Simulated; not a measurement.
## MgO: single-point calculation

The run: single-point calculation of MgO (8 atoms in the cell). Method and program: DFT PBE, scalar-relativistic, plane waves, PAW, no spin polarisation.

The structure was made by swapping elements on the sites of another compound; it need not be a known phase. It belongs to a series of runs on one base structure; here: BeAu type (P2_13, No. 198). Figures and captions count atoms from 1; the log counts them from 0 in places.

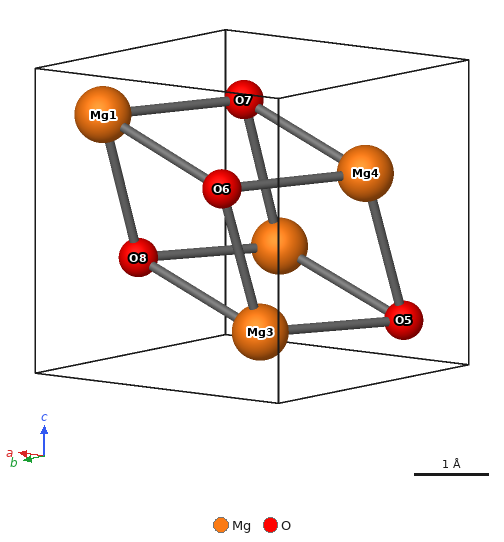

The structure as given in the input (ball-and-stick view of the cell of the calculation, seen at an oblique angle; atoms are numbered from 1 in the order of the input). Near neighbours in the crystal (not all of them lie inside the picture): Mg has 7 O at 2.21 to 2.26 Å; O has 7 Mg at 2.21 to 2.26 Å.

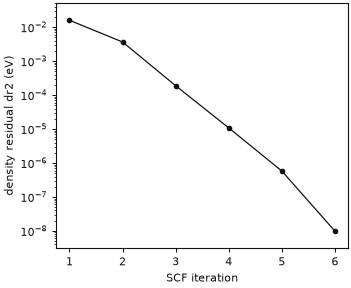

Convergence of the self-consistent field: density residual dr2 against the SCF iteration. The residual falls at every step.

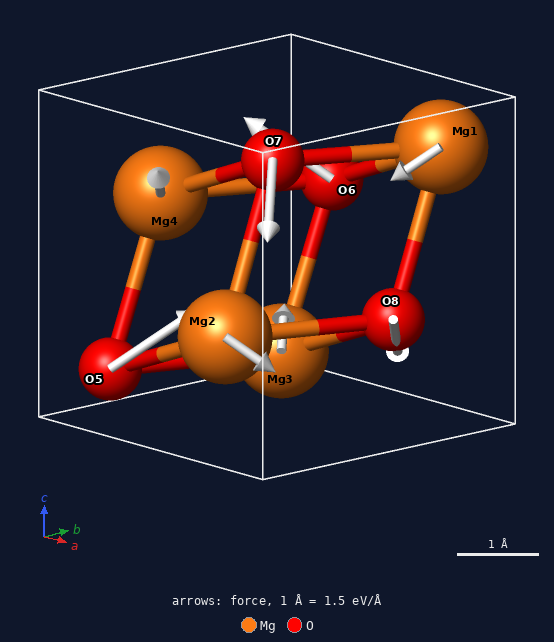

Forces on the atoms as white arrows (ball-and-stick view of the cell of the calculation, seen at an oblique angle; atoms are numbered from 1 in the order of the input). The largest act on all 4 O atoms (2.01 eV/Å); all 4 Mg atoms (1.16 eV/Å). The geometry is not a stationary point of this energy.

The input and output of the run follow.

**Input**
```yaml
crystal:
  lattice:
    - [4.1757874696, 0.0, 0.0]
    - [0.0, 4.1757874696, 0.0]
    - [0.0, 0.0, 4.1757874696]
  atoms:
    - { symbol: Mg, position: [0.844, 0.844, 0.844] }
    - { symbol: Mg, position: [0.656, 0.156, 0.344] }
    - { symbol: Mg, position: [0.344, 0.656, 0.156] }
    - { symbol: Mg, position: [0.156, 0.344, 0.656] }
    - { symbol: O, position: [0.15, 0.15, 0.15] }
    - { symbol: O, position: [0.35, 0.85, 0.65] }
    - { symbol: O, position: [0.65, 0.35, 0.85] }
    - { symbol: O, position: [0.85, 0.65, 0.35] }
basis:
  ecutwfc: 420
kpoints:
  mp_grid: { grid: [4, 4, 4] }
hamiltonian:
  xc: pbe
scf:
  occupations: { method: gaussian, width: 0.1 }
  lower_state_search: "off"
output:
  forces: true
  stress: true
  eigenvalues: true
```

Launch command:
```bash
dft run input.yaml --threads 1 --pin off --max-ram 2560MiB --backend cpu --events-out ev --progress --plain --runs-dir out
```

**Log**
```
Engine: dft, x86_64-unknown-linux-gnu
Pseudopotentials: kind: paw
Pseudopotential: Mg, paw, valence charge 10, recommended cutoff 420 eV (normal), Mg.paw
Pseudopotential: O, paw, valence charge 6, recommended cutoff 420 eV (normal), O.paw
Functional definition: PBE
  parameter kappa = 0.804
  parameter beta = 0.06672455060314922
  exchange = pbe_x(kappa = kappa, mu = beta*pi^2/3)
  correlation = pbe_c(beta = beta)
Crystal: 8 atoms, lattice volume = 72.814 Å³
Basis set: ecut = 420 eV, 1365 PW (Γ), exchange–correlation on 60×60×60 points (8 copies of the dense FFT grid, shifted against one another)
Bands: 40, of which v1, the nominal top of the filled ones, is band 32 counted from 1 (31 counted from 0)
Symmetry: 12 space group operations
Space group: P213 (ITA 198), of the structure as read, at distance tolerance 4.2e-5 Å
k-points: 11 of 64 (time reversal used)
Non-local potential: Mg, projectors of the file, l = 0: 3, l = 1: 2, l = 2: 1
Non-local potential: O, projectors of the file, l = 0: 2, l = 1: 2, l = 2: 1
PAW form: soft (Blöchl's): semilocal exchange-correlation on the pseudo side does not see the compensation charge
PAW one-centre angular grid: Mg, 110 points (default); XC on 64 Gauss nodes
PAW one-centre angular grid: O, 110 points (default); XC on 64 Gauss nodes
Initial density: superposition of atomic densities (neutral atoms: chi_scale 0, normalization atom), corrected by the library's trained network
Initial wavefunctions: pseudopotential atomic-orbital guess
Functional: x = pbe(κ = 0.804, μ = 0.2195149727645171), c = pbe(β = 0.06672455060314922)
SCF iter   1: F=—  HF=-9967.908036 eV  |F-HF|=—  |Δ(HF+E_count)|=         —  Δρ=4.61e-3  dr2=1.60e-2  ethr=1.77e-3  ⟨swp⟩=7.4  Hψ=2034  notcnv=0
preconditioner: auto → Resta (q_TF=auto, 2.670 Å⁻¹)  ε∞=4.0  [insulator: Δε(μ)=1.810 eV  Ē_g=14.101 eV  σ=0.100 eV  W_gap=1.00  n_scr=26 (ndim 8)  ℏωp=24.6 eV  f_vac=0.000  D(μ)=0.00/eV (n_scr^D=0)  ε∞_Penn≈4.0]
SCF iter   2: F=—  HF=-9967.905814 eV  |F-HF|=—  |Δ(HF+E_count)|=   2.22e-3  Δρ=2.03e-3  dr2=3.66e-3  ethr=2.50e-5  ⟨swp⟩=2.1  Hψ=638  notcnv=0
SCF iter   3: F=—  HF=-9967.905591 eV  |F-HF|=—  |Δ(HF+E_count)|=   2.23e-4  Δρ=4.78e-4  dr2=1.89e-4  ethr=5.71e-6  ⟨swp⟩=2.0  Hψ=526  notcnv=0
automatic band count: iteration 3 solves 37 bands in place of 40: the levels show a gap, and the empty bands left out lie too high to hold charge; the band table lists the bands solved (type scf.n_extra_bands for more)
SCF iter   4: F=—  HF=-9967.905557 eV  |F-HF|=—  |Δ(HF+E_count)|=   3.40e-5  Δρ=1.27e-4  dr2=1.08e-5  ethr=2.95e-7  ⟨swp⟩=2.5  Hψ=757  notcnv=0
SCF iter   5: F=—  HF=-9967.905723 eV  |F-HF|=—  |Δ(HF+E_count)|=   1.66e-4  Δρ=4.44e-5  dr2=5.79e-7  ethr=1.68e-8  ⟨swp⟩=2.5  Hψ=748  notcnv=0
SCF iter   6: F=-9967.905724 eV  HF=-9967.905724 eV  |F-HF|=1.58e-8  |Δ(HF+E_count)|=   5.26e-7  Δρ=6.11e-6  dr2=9.85e-9  ethr=1.56e-10  ⟨swp⟩=8.1  Hψ=1761  notcnv=0
SCF 1 converged in 6 iterations: F = -9967.905724 eV  dr2 = 9.85e-9
  greatest PAW one-centre occupation: 1.000 electrons in one spin orbital (limit 2), on the Mg atom at site 2 (counted from 0), in its partial waves of l = 0
SCF converged after 6 iterations
Free energy (F): -9967.905724 eV
Harris-Foulkes:  -9967.905724 eV  (|F-HF|=1.58e-8)
Internal energy: -9967.905724 eV  (E = F + TS)
E sigma→0 (E₀):  -9967.905724 eV
Fermi energy:    10.640984 eV
--- Per-component energies (eV) ---
  E_band       = -1151.146818
  E_kinetic    = 1020.373060
  E_local      = -6219.338112  (includes V_loc(G=0)·N_el)
  E_nonlocal   = 572.420801
  E_hartree    = 2132.025842
  E_xc         = -420.370241
  E_vxc        = -538.797174  (∫ρ·V_xc dr)
  E_paw        = -1799.353411  (= ΣΔE_a)
  E_vpaw       = -249.859975  (= ΣTr[D̂ρ^β])
  E_aug_tail   = 0.009634  (compensation charges beyond the density's cutoff)
  E_ewald      = -5253.673297
  E_smearing   = -0.000000  (= −TS)
  E_closure    = -0.000000  (closes the sum)
  Σ components = -9967.905724   (vs F -9967.905724, Δ=0.00e0)
--- Forces (eV/Å), atoms counted from 1 ---
  atom   1  Mg    -0.66706247    -0.66706247    -0.66706247
  atom   2  Mg     0.66706247     0.66706247    -0.66706247
  atom   3  Mg    -0.66706247     0.66706247     0.66706247
  atom   4  Mg     0.66706247    -0.66706247     0.66706247
  atom   5  O      1.16225970     1.16225970     1.16225970
  atom   6  O     -1.16225970    -1.16225970     1.16225970
  atom   7  O      1.16225970    -1.16225970    -1.16225970
  atom   8  O     -1.16225970     1.16225970    -1.16225970
  max |Σ_I F_I| component: 2.22e-16 eV/Å
--- Stress (GPa, compression-positive) ---
       11.727140      -0.000000       0.000000
       -0.000000      11.727140      -0.000000
        0.000000       0.000000      11.727140
  P = ⅓ Tr σ = 11.7271 GPa (117.271 kbar)
--- Band table (eV; the first three rows and the last of 11) ---
  k-point 0: bands = ["-64.6649", "-64.6311", "-64.6311", "-64.6311", "-31.4993", "-31.4993", "-31.4993", "-31.4149", "-31.4149", "-31.4119", "-31.4119", "-31.4119", "-31.3229", "-31.3229", "-31.3229", "-31.2666", "-8.4427", "-6.2854", "-6.2854", "-6.2854", "5.3154", "5.3154", "5.3154", "6.6019", "6.6019", "6.6019", "8.2108", "8.2108", "8.9046", "8.9719", "8.9719", "8.9719", "11.5679", "15.7617", "15.7617", "15.7618", "19.9150"]
  k-point 1: bands = ["-64.6611", "-64.6399", "-64.6300", "-64.6272", "-31.5187", "-31.5089", "-31.4685", "-31.4296", "-31.4263", "-31.4118", "-31.4045", "-31.3924", "-31.3263", "-31.3262", "-31.3138", "-31.2743", "-8.1982", "-6.8335", "-6.2123", "-6.0483", "4.8197", "5.3352", "5.8076", "6.1907", "6.3683", "7.2571", "7.5676", "8.4936", "8.6328", "8.7530", "8.9589", "9.0796", "12.9680", "15.3882", "15.5824", "15.7467", "18.8306"]
  k-point 2: bands = ["-64.6513", "-64.6513", "-64.6277", "-64.6277", "-31.5209", "-31.5209", "-31.4407", "-31.4407", "-31.4270", "-31.4270", "-31.3910", "-31.3910", "-31.3284", "-31.3284", "-31.2939", "-31.2939", "-7.5696", "-7.5696", "-6.0735", "-6.0735", "5.0890", "5.0890", "5.5970", "5.5970", "7.1022", "7.1022", "7.7914", "7.7914", "8.8503", "8.8503", "8.9713", "8.9713", "14.6879", "14.6879", "15.5197", "15.5197", "19.4535"]
  k-point 10: bands = ["-64.6395", "-64.6395", "-64.6395", "-64.6395", "-31.5066", "-31.5066", "-31.5066", "-31.5066", "-31.3807", "-31.3807", "-31.3807", "-31.3807", "-31.3160", "-31.3160", "-31.3160", "-31.3160", "-6.7814", "-6.7814", "-6.7814", "-6.7814", "4.3575", "4.3575", "4.3575", "4.3575", "8.0827", "8.0827", "8.0827", "8.0827", "9.3694", "9.3694", "9.3694", "9.3694", "15.5743", "15.5743", "15.5743", "15.5743", "20.7388"]
```

**Summary**

```tsv
quantity	value
outcome	converged
space group (tolerance 0.01 Å)	P2₁3 (198)
electrons treated	64
free energy	−9967.9057 eV
Fermi energy	10.641 eV
gap on the k-point mesh	1.86 eV
pressure	11.73 GPa
largest force (length of the vector)	2.013 eV/Å
hardware	1 thread of Intel Xeon @ 2.50GHz (Skylake/Cascade Lake), 192 GiB of memory available, shared host
wall time	3.9 s
peak memory	0.35 GiB
```

**Notes**

The cell is under a pressure of 11.7 GPa at this level, so it is not at its volume of zero pressure.
